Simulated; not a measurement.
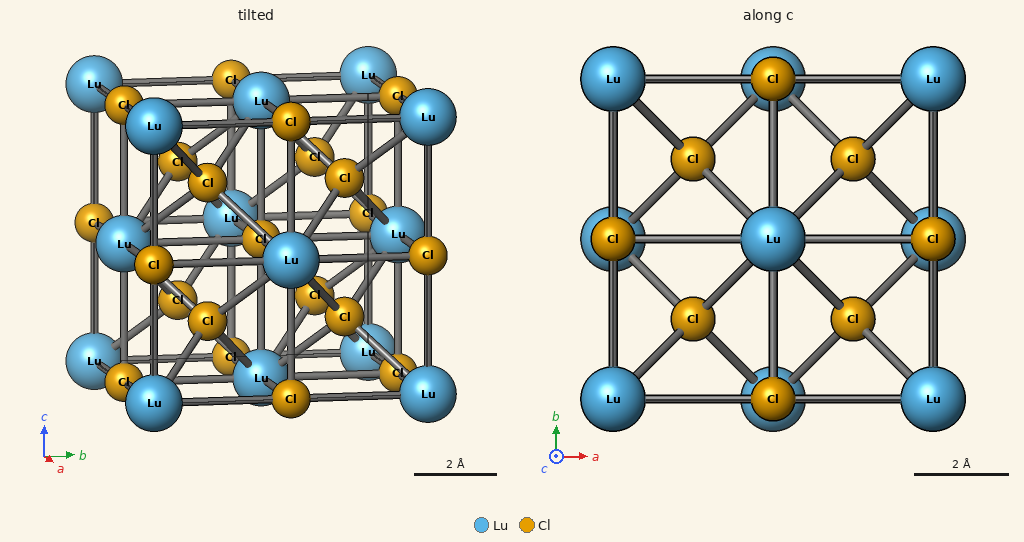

An orthographic ball-and-stick view of the structure, slightly off an axis and along the c axis. The conventional unit cell is outlined; an atom on or near a face, edge or corner is repeated at each equivalent position. Cell: a = 6.86 Å, b = 6.86 Å, c = 6.86 Å, α = 90.00°, β = 90.00°, γ = 90.00°.

Its origin is a structure type filled with these elements by a generator (whether the compound takes this form wasn't checked). Earlier steps of the study may have refined or changed the cell and positions. It was the input of a calculation with the program.

Question: Summary of the structure:

Answer: The formula is LuCl3. The structure has Fm-3m (No. 225) symmetry and a face-centred cubic lattice. In terms of structure types, this is D0₃ (BiF₃ or Fe₃Al type). In the cell are 4 Lu, 12 Cl, which makes 4 formula units. The coordination shell of Lu holds 14 Cl at about 3.0 to 3.4 Å. Cl takes two kinds of site: 8c with four Lu in a tetrahedral arrangement at about 3.0 Å; 4b with six Lu in an octahedral arrangement at about 3.4 Å. The bonds build a three-dimensional framework.

Method: DFT PBE, scalar-relativistic, plane waves, PAW; plane waves up to 420 eV, k-points about 0.20 Å⁻¹ apart, Gaussian smearing of 0.02 eV, no spin polarisation.

Question: Is it conducting or gapped at this level?

Answer: A semiconductor at this level, with a gap of 2.42 eV, indirect.

Question: How are the electrons shared out in a Bader analysis?

Answer: Lu +2.16 e; Cl -0.73 to -0.69 e.

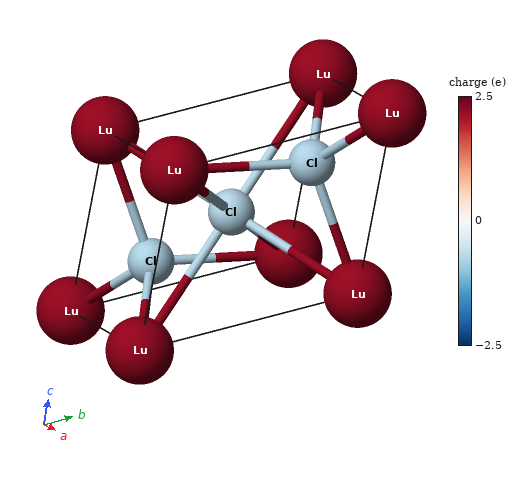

The atoms coloured by those charges. The run's cell of 4 atoms is drawn, so axes and origin can differ from the first picture.

Question: Is the structure in equilibrium?

Answer: Yes. All forces vanish to within 0.01 eV/Å. The pressure is 0.0 GPa, close to zero.

Time and hardware: the PBE single point behind this (4 atoms in its input) took 34 s of wall time on one thread of Arm Neoverse V1, with a peak memory of 0.4 GiB. Command: `dft run input.yaml --threads 1 --pin off --max-ram 2048MiB --backend cpu --events-out ev --progress --plain --runs-dir out`. The host was shared with other jobs. The program was a development build.
